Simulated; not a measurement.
# Calculations on PbO

Part 1: Relaxation

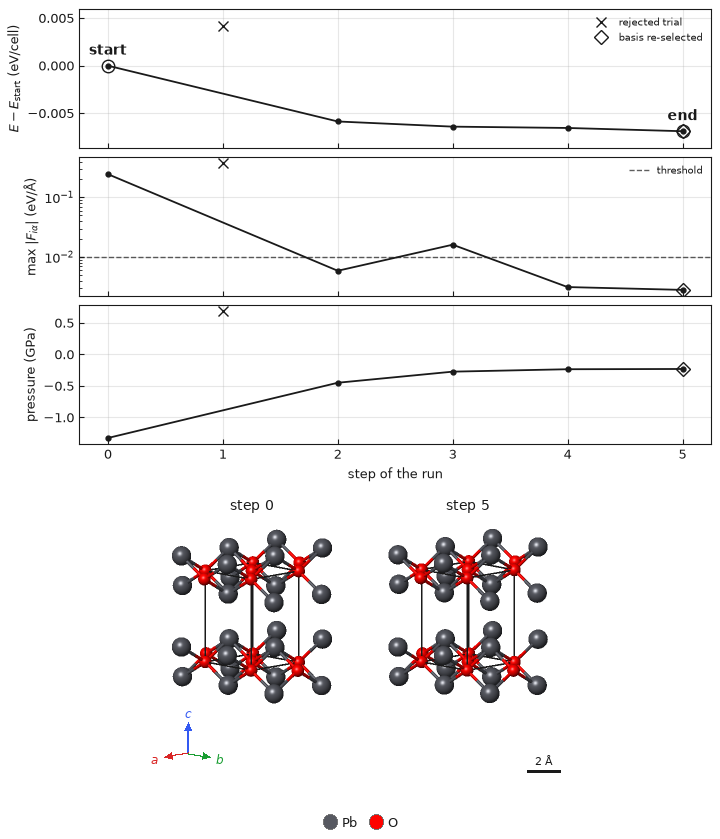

First and last geometry of a relaxation of a crystal of PbO (built on the PbO type), with the history of the run. The picture is a ball-and-stick view of the cell of the calculation, seen from a free direction.

Case: volume × 1.040.

Level of theory: DFT PBE, scalar-relativistic, plane waves, PAW. (plane-wave cutoff 420 eV; k-point mesh 8 × 8 × 6; occupations gaussian; smearing width 0.05 eV; no spin polarisation; cell relaxed at fixed volume; force threshold 0.01 eV/Å; at most 40 steps)

Question: Read the history and describe the run.

Answer: It converged. After 3 accepted moves (5 points after the start) the energy has fallen by 6.9 meV per cell of the calculation. Largest force component: 0.25 eV/Å at the start, 0.0028 eV/Å at the end. Pressure: −1.33 GPa at the start and −0.23 GPa at the end. The line search rejected the trial step at point 1 of the run, counted from 0. The SCF was repeated once at an unchanged geometry on a basis and grid sized afresh for the cell, which shifted the energy by 0.3 meV per cell of the calculation at most. The largest moves relative to the cell, 0.022 Å, are those of Pb atoms. O stays in place. The drawn cell changes at constant volume: a = b 4.087 → 4.063 Å (−0.6 %), c 5.734 → 5.804 Å (+1.2 %). Among the contacts that change: O–Pb 2.368 → 2.354 Å. The space group stays P4/nmm (No. 129).

| step | E − E(0), meV/atom | largest force component, eV/Å | pressure, GPa | note |
| --- | --- | --- | --- | --- |
| 0 | 0.00 | 0.2454 | -1.33 |  |
| 1 | 1.05 | 0.3749 | 0.68 | rejected |
| 2 | -1.47 | 0.0059 | -0.45 |  |
| 3 | -1.60 | 0.0161 | -0.27 |  |
| 4 | -1.64 | 0.0031 | -0.23 |  |
| 5 | -1.72 | 0.0028 | -0.23 | same geometry, new basis |

Limits of the set-up: without a dispersion correction the spacing of layers or molecules that only dispersion holds together is unreliable.

Part 2: Relaxation

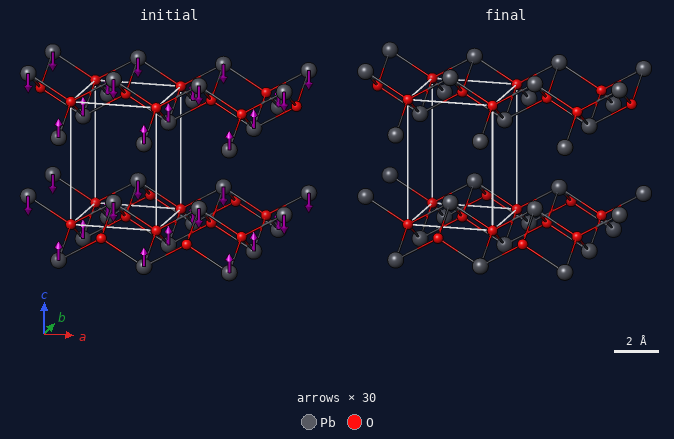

The structure of a crystal of PbO (built on the PbO type) before (left) and after (right) a relaxation, at one scale. The purple arrows give the displacements (the part carried along by the change of the cell is left out), 30 times their true length.

A ball-and-stick model of the cell of the calculation, repeated 2 × 1 × 1 with one cell outlined, seen slightly off an axis.

Case: volume × 1.070.

These are results of DFT PBE, scalar-relativistic, plane waves, PAW, not measurements.

Input
```yaml
crystal:
  lattice:
    - [4.1015436272, 0.0, 0.0]
    - [0.0, 4.1015436272, 0.0]
    - [0.0, 0.0, 5.8589772896]
  atoms:
    - { symbol: Pb, position: [0.5, 0.0, 0.2048967705] }
    - { symbol: Pb, position: [0.0, 0.5, 0.7951032295] }
    - { symbol: O, position: [0.0, 0.0, 0.0] }
    - { symbol: O, position: [0.5, 0.5, 0.0] }
basis:
  ecutwfc: 420
  ecutrho_ratio: 4
kpoints:
  mp_grid: { grid: [8, 8, 6] }
hamiltonian:
  xc: pbe
scf:
  occupations: { method: gaussian, width: 0.05 }
output:
  forces: true
  stress: true
  eigenvalues: true
relax:
  f_tol: 0.01
  max_steps: 40
  cell: { stress_tol: 0.1, fix: [volume] }
```

Run as
```bash
dft run input.yaml --threads 2 --pin off --max-ram 2662MiB --backend cpu --events-out ev --progress --plain --runs-dir out
```

Summarise the run.

The largest moves relative to the cell, 0.033 Å, are those of Pb1 and Pb2. Pb1 goes along −c. O stays in place. The drawn cell changes at constant volume: a = b 4.102 → 4.066 Å (−0.9 %), c 5.859 → 5.962 Å (+1.8 %). Among the contacts that change: Pb1–O3 2.376 → 2.355 Å. The space group stays P4/nmm (No. 129). Over 3 accepted moves (5 points after the start) the energy falls by 14.5 meV per cell of the calculation. Largest force component: 0.36 eV/Å at the start, 0.0019 eV/Å at the end. The pressure goes from −1.89 to −0.35 GPa. The line search rejected the trial step at point 1 of the run, counted from 0. The SCF was repeated once at an unchanged geometry on a basis and grid sized afresh for the cell, which shifted the energy by 0.6 meV per cell of the calculation at most.

Limits of the set-up: without a dispersion correction the spacing of layers or molecules that only dispersion holds together is unreliable.

Part 3: Distortion

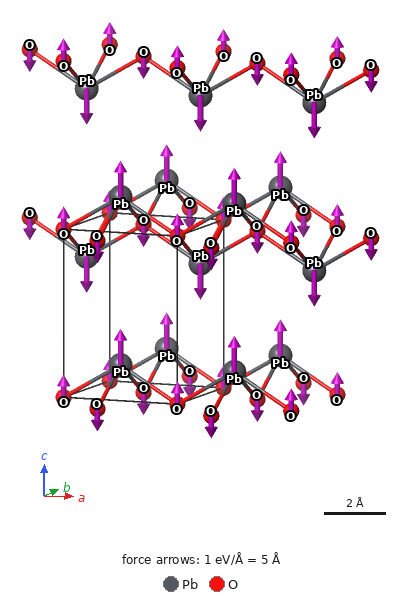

A changed version of crystalline PbO (built on the PbO type), with the computed forces as purple arrows. Besides, the cell is strained by −2.0 % along b and none across it (volume −2.0 %). A ball-and-stick model of the cell of the calculation, repeated 2 × 1 × 2 with one cell outlined, seen slightly off an axis.

Method: DFT PBE, scalar-relativistic, plane waves, PAW. Settings: plane-wave cutoff 420 eV; k-point mesh 8 × 8 × 6; occupations gaussian; smearing width 0.05 eV; no spin polarisation.

### Where do the forces point?

The atoms keep their fractional coordinates. No relaxation follows. Among the bonded contacts that change: O–Pb 2.352 → 2.317 to 2.352 Å. The space group (tolerance 0.01 Å) goes from P4/nmm (No. 129) to Pmmn (No. 59). It costs 3.2 meV per atom. Pressure: 0.0 GPa before, 1.5 GPa after. The principal stresses (compression positive) are 2.3 GPa along b and 1.1 GPa across it. The largest forces, 0.24 eV/Å, act on 2 Pb atoms of the calculation's cell.

Limits of the set-up: without a dispersion correction the spacing of layers or molecules that only dispersion holds together is unreliable.

Wall-clock times with 4 atoms in the input: PBE single point, 6.3 s; PBE cell relaxation, 9.1 s; PBE fixed-volume relaxation (2 runs), 28 to 29 s each. They ran on 2 threads of Arm Neoverse V1. Each time covers all that its run computed. The hosts were shared, so the times are rough. The program was a development build.
